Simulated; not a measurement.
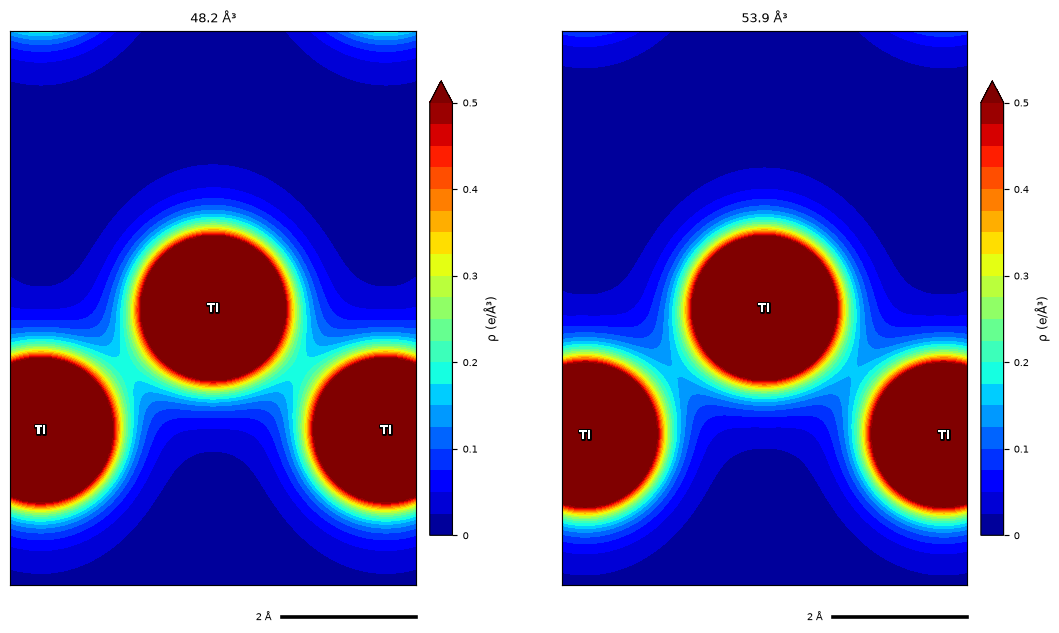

Tl. The valence electron density of cells scaled evenly to different volumes (given per atom above each panel), on the (11̄0) plane of each (indices in the axes of the cell below), at one length scale and on one colour scale.

A generated structure, not necessarily the stable one.

Theory: DFT, revPBE, plane waves (420 eV) with PAW, scalar-relativistic.

The density is the valence pseudo-density of a PAW calculation; it isn't the true density close to the nuclei.

The largest cell:

```cif
data_structure
_symmetry_space_group_name_H-M 'P 1'
_symmetry_Int_Tables_number 1
_cell_length_a 5.3434
_cell_length_b 5.3434
_cell_length_c 5.3434
_cell_angle_alpha 60.000
_cell_angle_beta 60.000
_cell_angle_gamma 60.000
_cell_volume 107.88
loop_
_atom_site_label
_atom_site_type_symbol
_atom_site_fract_x
_atom_site_fract_y
_atom_site_fract_z
_atom_site_occupancy
Tl1 Tl 0.12500 0.12500 0.12500 1
Tl2 Tl 0.87500 0.87500 0.87500 1
```

| volume (Å³/atom) | Tl–Tl contact in the plane (Å) | ρ at its midpoint (e/Å³) | pressure (GPa) | 
| --- | --- | --- | --- |
| 48.16 | 3.151 | 0.184 | 0.0 | 
| 50.09 | 3.192 | ? | ? | 
| 53.94 | 3.272 | 0.151 | −0.9 | 

Q: Estimate the missing row, and compare with the calculation.

A: Over the known rows ln ρ falls by 1.63 per Å of Tl–Tl distance (the line through the two), which gives 0.172 e/Å³ at 3.192 Å; the calculation gives 0.172 e/Å³. For the pressure, a straight line in volume between the neighbouring rows gives −0.3 GPa; the calculation gives −0.4.

Cost: 3 timed runs behind this (revPBE equation of state; inputs of 2 atoms) took 5.4 to 5.5 s of wall time each, on 2 threads (processor not recorded). The program was a development build.
